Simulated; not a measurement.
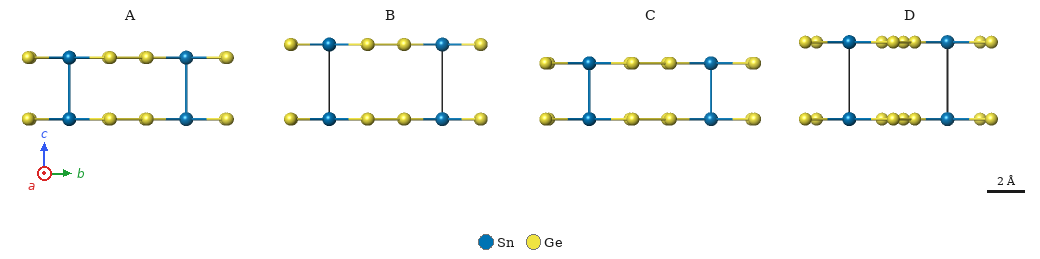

4 geometries from one relaxation of crystalline SnGe$_{5}$ (a generated structure, set up in P-62m) (coarse preliminary run), in shuffled order. A ball-and-stick model of the cell of the calculation, seen along the a axis.

Level of theory: DFT PBE, scalar-relativistic, plane waves, PAW. (plane-wave cutoff 420 eV; k-point mesh 3 × 3 × 4; occupations gaussian; smearing width 0.1 eV; no spin polarisation; cell and atoms relaxed; force threshold 0.04 eV/Å; at most 70 steps)

**Put them in the order of the run, from the start to the converged end.**

D, B, A, C. They are steps 0, 4, 8, 19, at +3598 meV per atom, +249 meV per atom, +79.4 meV per atom relative to the last. After 17 accepted moves (19 points after the start) the energy has fallen by 3598 meV per atom. Largest force component: 7 eV/Å at the start, 0.026 eV/Å at the end. The pressure goes from 72.23 to −0.04 GPa. At 2 points the geometry stayed and the basis and grid were re-selected for the new cell (energy shift of 37.7 meV per atom at most each time). The largest moves relative to the cell, 0.69 Å, are those of Ge atoms. Sn stays in place. Cell: a = b 6.202 → 7.691 Å (+24.0 %), c 4.213 → 3.058 Å (−27.4 %). Volume +11.6 %. Some distances before and after: Sn–Sn 4.213 → 3.058 Å, Ge–Ge 1.819 → 2.474 Å, Ge–Sn 2.780 → 2.755 Å. Among the angles between lasting bonds that change: Ge–Ge–Ge 159.7° → 127.7°, Sn–Ge–Ge 100.2° → 116.2°. The space group stays P-62m (No. 189).

Limits of the set-up: the k-point mesh may be coarse for a cell with partly filled bands.

The PBE cell relaxation behind this (6 atoms in its input) took 2.1 min on one thread of Intel Xeon Platinum 8259CL (Skylake/Cascade Lake), with a peak memory of 0.5 GiB. Launch command: `dft run input.yaml --threads 1 --pin off --max-ram 2560MiB --backend cpu --events-out ev --progress --plain --runs-dir out`. The host was shared with other jobs. The program was a development build.
